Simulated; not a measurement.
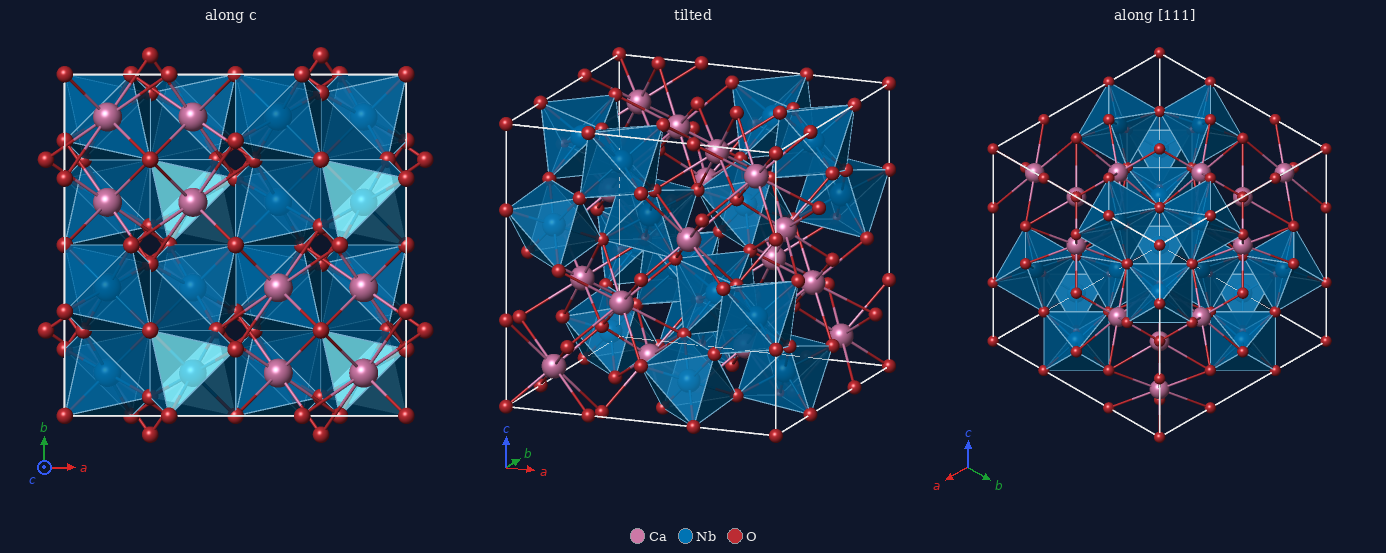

View along the c axis, slightly off an axis and along [111], drawn as a polyhedral model. Atoms at the boundary of the conventional unit cell (the box) are drawn once for each face, edge or corner they touch. Some neighbours outside the box are added. Cell: a = 10.340 Å, b = 10.340 Å, c = 10.340 Å, α = 90.00°, β = 90.00°, γ = 90.00°.

The formula is Ca₂Nb₂O₇. Symmetry: Fd-3m (No. 227), face-centred cubic lattice. The cell comprises 8 formula units: 16 Ca, 16 Nb, 56 O. The polyhedra are NbO6 octahedra; they share corners. The Ca atoms are each bonded to eight O in a distorted cubic arrangement at about 2.2 to 2.6 Å. Each Nb is bonded to six O in an octahedral arrangement at about 2.0 Å. O takes two kinds of site: 8a with four Ca in a tetrahedral arrangement at about 2.2 Å; 48f with two Ca and two Nb (about 2.6 Å to Ca, 2.0 Å to Nb). The bonds build a three-dimensional framework.

Its origin is a structure as deposited in the Crystallography Open Database. Earlier steps of the study may have refined or changed the cell and positions. An electronic-structure calculation with the program was run on it.

At this level of theory the cell isn't at rest (compressed, at 4 GPa), so its distances can differ from those at equilibrium, the more so the softer the solid.

Run time: the run behind this (22 atoms in its input) took 33 s (wall time) on one thread (processor not recorded). Launch command: `dft run input.yaml --threads 1 --pin off --max-ram 2560MiB --backend cpu --events-out ev --progress --plain --runs-dir out`. The program was a development build.
